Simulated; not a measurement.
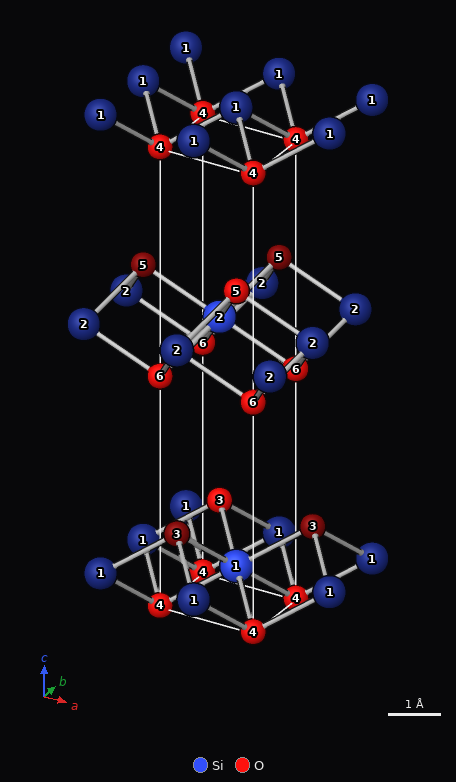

**Figure 1.** The structure (ball-and-stick view of the cell of the calculation, seen slightly off an axis; neighbours outside the cell are drawn fainter; atoms are numbered from 1 in the order of the input). Near neighbours in the crystal (not all of them lie inside the picture): Si has 6 O at 1.80 Å; O has 3 Si at 1.80 Å.

# Run report: SiO2, band-structure calculation

SiO2 (P6₃mc, 6 atoms in the cell), computed with DFT r2SCAN, scalar-relativistic, plane waves, PAW, no spin polarisation.

The structure was made by a generator, so it may or may not be a known phase. Figures and captions count atoms from 1; the log counts them from 0 in places.

## Log
```
scf.n_extra_bands = 15 over 16 filled bands (N_el = 32.0): the run solves 31 bands
Engine: dft, x86_64-unknown-linux-gnu
Pseudopotentials: kind: paw
Pseudopotential: Si, paw, valence charge 4, recommended cutoff 500 eV (meta_gga), Si.paw
Pseudopotential: O, paw, valence charge 6, recommended cutoff 500 eV (meta_gga), O.paw
Functional definition: r2SCAN
  parameter k0 = 0.174
  parameter k1 = 0.065
  parameter a1 = 4.9479
  exchange = r2scan_x(k0 = k0, k1 = k1, a1 = a1)
  correlation = r2scan_c
Crystal: 6 atoms, lattice volume = 57.333 Å³
Basis set: ecut = 500 eV, 1437 PW (Γ), exchange–correlation on 80×80×288 points (64 copies of the dense FFT grid, shifted against one another)
Bands: 31, of which v1, the nominal top of the filled ones, is band 16 counted from 1 (15 counted from 0)
Symmetry: 12 space group operations
Space group: P63mc (ITA 186), of the structure as read, at distance tolerance 3.9e-5 Å
k-points: 57 of 576 (time reversal used)
Non-local potential: Si, projectors of the file, l = 0: 2, l = 1: 2, l = 2: 2
Non-local potential: O, projectors of the file, l = 0: 2, l = 1: 2, l = 2: 1
PAW form: soft (Blöchl's): semilocal exchange-correlation on the pseudo side does not see the compensation charge
PAW frozen core: Si, regenerated for the run's functional (the file was generated under x = pbe(κ = 0.804, μ = 0.2195149727645171), c = pbe(β = 0.06672455060314922))
PAW frozen core: O, regenerated for the run's functional (the file was generated under x = pbe(κ = 0.804, μ = 0.2195149727645171), c = pbe(β = 0.06672455060314922))
PAW one-centre angular grid: Si, 302 points (default); XC on 160 Gauss nodes
PAW one-centre angular grid: O, 302 points (default); XC on 160 Gauss nodes
Initial density: superposition of atomic densities (neutral atoms: chi_scale 0, normalization atom), corrected by the library's trained network
Initial wavefunctions: pseudopotential atomic-orbital guess
Functional: x = r2scan, c = r2scan; τ floored in thin density (d = 2e-4 eV/Å³)
SCF iter   1: F=—  HF=-3557.895420 eV  |F-HF|=—  |Δ(HF+E_count)|=         —  Δρ=9.36e-3  dr2=7.03e-2  dr2_τ=4.92e-1  ethr=1.77e-3  ⟨swp⟩=7.7  Hψ=10458  notcnv=0  defer=112
preconditioner: auto → none  [insulator: Δε(μ)=6.968 eV  Ē_g=22.430 eV  σ=0.020 eV  W_gap=1.00  n_scr=6 (ndim 8)  ℏωp=27.7 eV  f_vac=0.082  D(μ)=0.00/eV (n_scr^D=0)  ε∞_Penn≈2.5]
SCF iter   2: F=—  HF=-3558.175941 eV  |F-HF|=—  |Δ(HF+E_count)|=   2.81e-1  Δρ=5.73e-3  dr2=6.67e-3  dr2_τ=1.87e-3  ethr=2.20e-4  ⟨swp⟩=3.0  Hψ=3608  notcnv=0  defer=590
SCF iter   3: F=—  HF=-3558.176051 eV  |F-HF|=—  |Δ(HF+E_count)|=   1.10e-4  Δρ=2.25e-3  dr2=1.41e-3  dr2_τ=1.19e-4  ethr=2.08e-5  ⟨swp⟩=2.6  Hψ=2248  notcnv=0  defer=590
SCF iter   4: F=—  HF=-3558.175968 eV  |F-HF|=—  |Δ(HF+E_count)|=   8.30e-5  Δρ=6.60e-4  dr2=1.79e-4  dr2_τ=2.38e-5  ethr=4.41e-6  ⟨swp⟩=2.0  Hψ=2152  notcnv=0  defer=590
SCF iter   5: F=—  HF=-3558.175916 eV  |F-HF|=—  |Δ(HF+E_count)|=   5.20e-5  Δρ=1.71e-4  dr2=9.52e-6  dr2_τ=1.13e-6  ethr=5.60e-7  ⟨swp⟩=2.1  Hψ=1898  notcnv=0  defer=590
SCF iter   6: F=—  HF=-3558.175917 eV  |F-HF|=—  |Δ(HF+E_count)|=   1.54e-6  Δρ=8.70e-5  dr2=3.36e-6  dr2_τ=4.74e-7  ethr=2.97e-8  ⟨swp⟩=2.3  Hψ=2206  notcnv=0  defer=590
SCF iter   7: F=—  HF=-3558.175917 eV  |F-HF|=—  |Δ(HF+E_count)|=   5.09e-7  Δρ=2.81e-5  dr2=3.67e-7  dr2_τ=1.41e-8  ethr=1.05e-8  ⟨swp⟩=2.6  Hψ=1801  notcnv=0  defer=590
SCF iter   8: F=-3558.175917 eV  HF=-3558.175917 eV  |F-HF|=5.24e-10  |Δ(HF+E_count)|=   1.30e-8  Δρ=3.64e-6  dr2=4.48e-9  dr2_τ=2.18e-10  ethr=3.13e-10  ⟨swp⟩=16.2  Hψ=14692  notcnv=0
SCF 1 converged in 8 iterations: F = -3558.175917 eV  dr2 = 4.48e-9
  greatest PAW one-centre occupation: 0.873 electrons in one spin orbital (limit 2), on the O atom at site 5 (counted from 0), in its partial waves of l = 0
NSCF: frozen V_eff on 129 k-points
NSCF: frozen V_eff on 148 k-points
SCF converged after 8 iterations
Free energy (F): -3558.175917 eV
Harris-Foulkes:  -3558.175917 eV  (|F-HF|=5.24e-10)
Internal energy: -3558.175917 eV  (E = F + TS)
E sigma→0 (E₀):  -3558.175917 eV
Fermi energy:    9.178107 eV
--- Per-component energies (eV) ---
  E_band       = -62.250953
  E_kinetic    = 814.174992
  E_local      = -1705.845362  (includes V_loc(G=0)·N_el)
  E_nonlocal   = 230.977266
  E_hartree    = 627.532478
  E_xc         = -403.317594
  E_vxc        = -533.821372  (∫ρ·V_xc dr)
  E_paw        = -1680.805362  (= ΣΔE_a)
  E_vpaw       = -155.606838  (= ΣTr[D̂ρ^β])
  E_aug_tail   = 0.004147  (compensation charges beyond the density's cutoff)
  E_vtau       = 32.802989  (kinetic-family band-sum trace: ∫τ·v_τ [+ j·A + Jᵃ·Aᵃ] dr)
  E_ewald      = -1440.615851
  E_core_change = -0.280630  (= ΣΔE_core)
  E_smearing   = -0.000000  (= −TS)
  E_closure    = -0.000000  (closes the sum)
  Σ components = -3558.175917   (vs F -3558.175917, Δ=0.00e0)
--- Forces (eV/Å), atoms counted from 1 ---
  atom   1  Si     0.00000000    -0.00000000    -0.00009991
  atom   2  Si     0.00000000     0.00000000    -0.00009991
  atom   3  O      0.00000000    -0.00000000    -0.54385474
  atom   4  O      0.00000000     0.00000000     0.54395857
  atom   5  O     -0.00000000     0.00000000    -0.54385474
  atom   6  O      0.00000000    -0.00000000     0.54395857
  max |Σ_I F_I| component: 7.84e-6 eV/Å
--- Stress (GPa, compression-positive) ---
       -5.067123       0.000000      -0.000000
        0.000000      -5.067123      -0.000000
       -0.000000       0.000000      -4.190597
  P = ⅓ Tr σ = -4.7749 GPa (-47.749 kbar)
--- Band table (eV; the first three rows and the last of 57) ---
  k-point 0: bands = ["-16.7925", "-16.7200", "-13.0999", "-12.9271", "0.1260", "1.1427", "3.2955", "3.2955", "3.3200", "3.3200", "4.0570", "4.4260", "4.4260", "4.4557", "4.4557", "5.4355", "12.6826", "13.7202", "14.8197", "14.8468", "19.3530", "20.0220", "20.0220", "20.0702", "20.0702", "20.4243", "23.2853", "23.2853", "23.3809", "23.3809", "24.5795"]
  k-point 1: bands = ["-16.7822", "-16.7310", "-13.0745", "-12.9524", "0.2451", "0.9495", "3.2990", "3.2990", "3.3163", "3.3163", "4.2969", "4.4304", "4.4304", "4.4514", "4.4514", "5.2562", "12.8275", "13.5550", "14.8284", "14.8510", "19.5178", "20.0293", "20.0293", "20.0633", "20.0633", "20.2734", "23.2980", "23.2980", "23.3656", "23.3656", "24.6376"]
  k-point 2: bands = ["-16.7569", "-16.7569", "-13.0134", "-13.0134", "0.5637", "0.5637", "3.3076", "3.3076", "3.3076", "3.3076", "4.4410", "4.4410", "4.4410", "4.4410", "4.8035", "4.8035", "13.1821", "13.1821", "14.8453", "14.8453", "19.9024", "19.9024", "20.0465", "20.0465", "20.0465", "20.0465", "23.3304", "23.3304", "23.3304", "23.3304", "24.7865"]
  k-point 56: bands = ["-13.1871", "-13.1871", "-13.1839", "-13.1839", "-2.4517", "-2.4517", "-0.3493", "-0.3493", "-0.3491", "-0.3491", "1.3196", "1.3196", "4.6305", "4.6305", "4.6306", "4.6306", "17.1107", "17.1107", "19.9088", "19.9088", "20.3470", "20.3470", "20.4958", "20.4958", "21.1624", "21.1624", "22.7009", "22.7009", "23.1547", "23.1547", "26.1430"]
--- Löwdin populations: 6 sites ---
  site symbol       q [e]
     0     Si      2.3041
     1     Si      2.3041
     2      O      6.7344
     3      O      6.7347
     4      O      6.7344
     5      O      6.7347
  spilling = 0.014173 (of n_electrons = 32.000000)
--- Bader charges: 6 sites ---
  site symbol  charge [e]  shift [e]
     0     Si      3.3111     0.0122
     1     Si      3.3112     0.0122
     2      O     -1.6555     0.0061
     3      O     -1.6557     0.0061
     4      O     -1.6555     0.0061
     5      O     -1.6557     0.0061
  estimated error of the sums over rays = 5.6e-4 e
```

## File populations.tsv
```
# site	symbol	l	j	q
# orbitals = lowdin
# n_electrons = 32.000000
# spilling = 0.014173
0	Si	0_3S	-	0.718238
0	Si	1_3P	-	1.585857
1	Si	0_3S	-	0.718238
1	Si	1_3P	-	1.585857
2	O	0_2S	-	1.670137
2	O	1_2P	-	5.064270
3	O	0_2S	-	1.669996
3	O	1_2P	-	5.064733
4	O	0_2S	-	1.670137
4	O	1_2P	-	5.064270
5	O	0_2S	-	1.669996
5	O	1_2P	-	5.064733
```

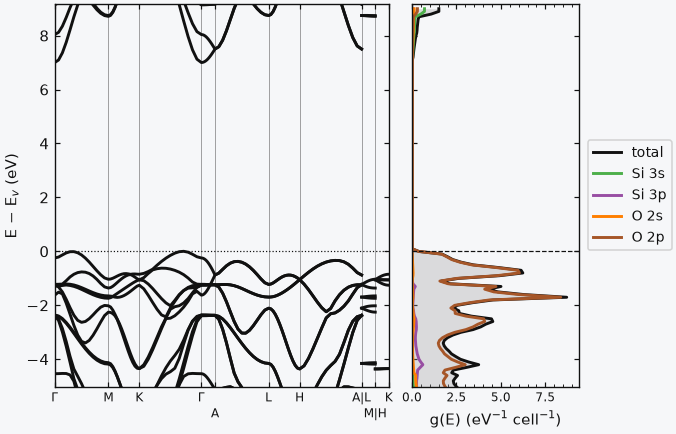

**Figure 2.** Band structure along Γ–M–K–Γ–A–L–H–A|L–M|H–K and density of states (projected on Löwdin-orthogonalised atomic shells), with energies from the valence-band top. There is a gap of 7.00 eV on this path, indirect, from between K and Γ to Γ.

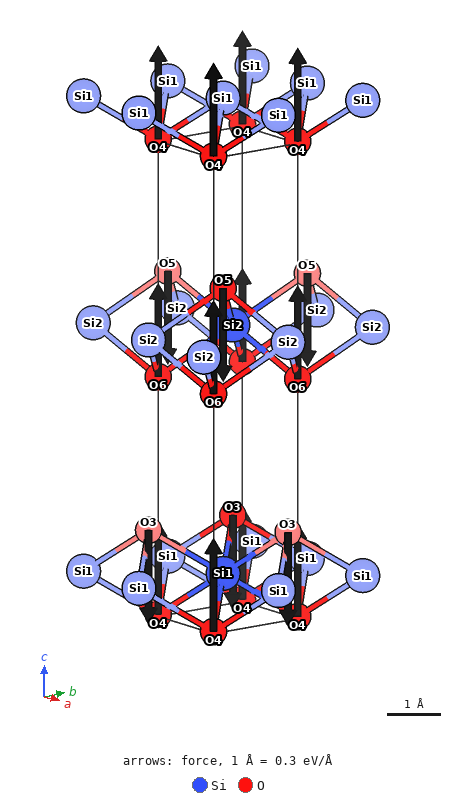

**Figure 3.** Forces on the atoms as black arrows (ball-and-stick view of the cell of the calculation, seen slightly off an axis; neighbours outside the cell are drawn fainter; atoms are numbered from 1 in the order of the input). The largest act on all 4 O atoms (0.54 eV/Å). The geometry is not a stationary point of this energy.

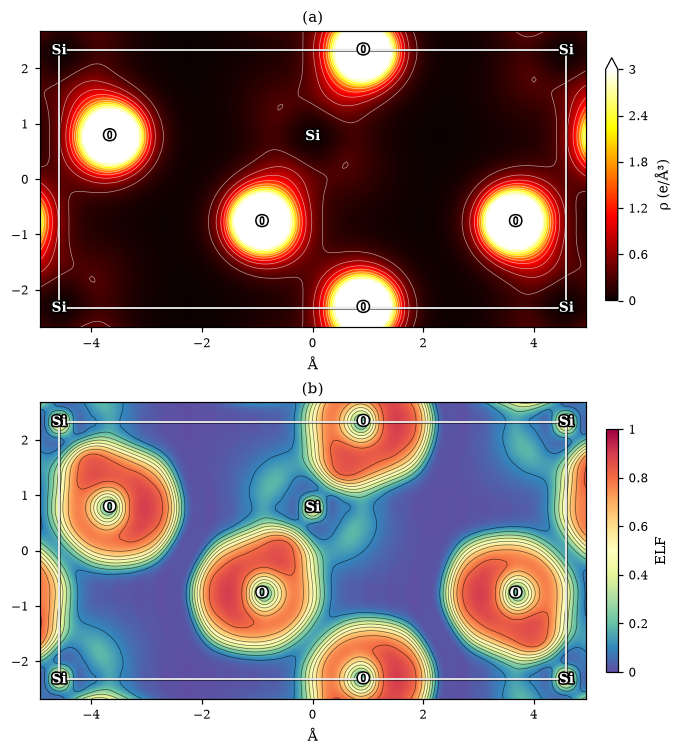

**Figure 4.** (a) valence charge density (pseudo); (b) ELF on the (110) plane of the conventional cell. Away from the nuclei the density in this plane falls to 0.01 e/Å³ at its lowest. Core electrons are frozen (PAW), so the fields are smoothed inside the atomic spheres.

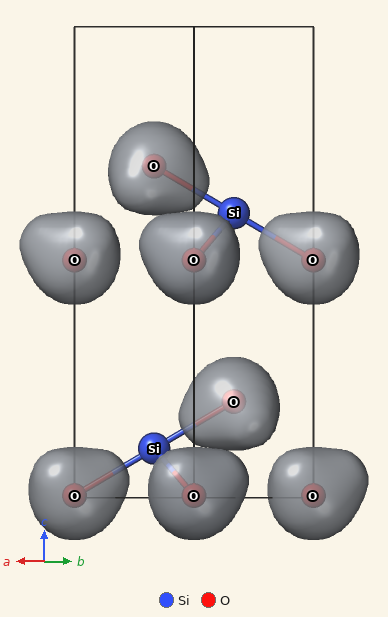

**Figure 5.** Isosurface of the valence pseudo-density at 0.5 e/Å³ (grey), seen along [110]. Sticks mark near contacts. The outline is the cell set on symmetry axes. At this value the density breaks into separate islands; it holds about 75 % of the electrons treated as valence. On the grid the lowest density along these lines, outside the cores, is 0.63 e/Å³ (Si–O, 1.80 Å).

This output came from the following input.

## Input file
```yaml
crystal:
  lattice:
    - [2.686974604, 0.0, 0.0]
    - [-1.343487302, 2.3269882664, 0.0]
    - [0.0, 0.0, 9.169546708]
  atoms:
    - { symbol: Si, position: [0.6666666667, 0.3333333333, 0.1042469051] }
    - { symbol: Si, position: [0.3333333333, 0.6666666667, 0.6042469051] }
    - { symbol: O, position: [0.3333333333, 0.6666666667, 0.2040872796] }
    - { symbol: O, position: [0.0, 0.0, 0.0044645753] }
    - { symbol: O, position: [0.6666666667, 0.3333333333, 0.7040872796] }
    - { symbol: O, position: [0.0, 0.0, 0.5044645753] }
basis:
  ecutwfc: 500
kpoints:
  mp_grid: { grid: [12, 12, 4] }
  band_path:
    path:
      - [[0.0, 0.0, 0.0], [0.5, 0.0, 0.0], [0.33333333, 0.33333333, 0.0], [0.0, 0.0, 0.0], [0.0, 0.0, 0.5], [0.5, 0.0, 0.5], [0.33333333, 0.33333333, 0.5], [0.0, 0.0, 0.5]]
      - [[0.5, 0.0, 0.5], [0.5, 0.0, 0.0]]
      - [[0.33333333, 0.33333333, 0.5], [0.33333333, 0.33333333, 0.0]]
    npoints: 14
hamiltonian:
  xc: r2scan
scf:
  occupations: { method: gaussian, width: 0.02 }
  n_extra_bands: 15
output:
  forces: true
  stress: true
  eigenvalues: true
  populations: true
  dos: { projected: true, de: 0.02, nscf_kmesh: { grid: [18, 18, 6] } }
  bader: true
  write_density: true
  write_potential: true
  elf: true
  volumetric_format: npy
```

Command:
```bash
dft run input.yaml --threads 1 --pin off --max-ram 2560MiB --backend cpu --events-out ev --progress --plain --runs-dir out
```

## Results in brief

| quantity | value |
| --- | --- |
| outcome | converged |
| space group (tolerance 0.01 Å) | P6₃mc (186) |
| electrons treated | 32 |
| free energy | −3558.1759 eV |
| Fermi energy | 9.178 eV |
| gap on the k-point mesh | 7.01 eV |
| gap on the band path | 7.00 eV |
| pressure | −4.77 GPa |
| largest force (length of the vector) | 0.544 eV/Å |
| hardware | 1 thread of AMD EPYC (Zen 5), 192 GiB of memory available, shared host |
| wall time | 68 s |
| peak memory | 0.56 GiB |
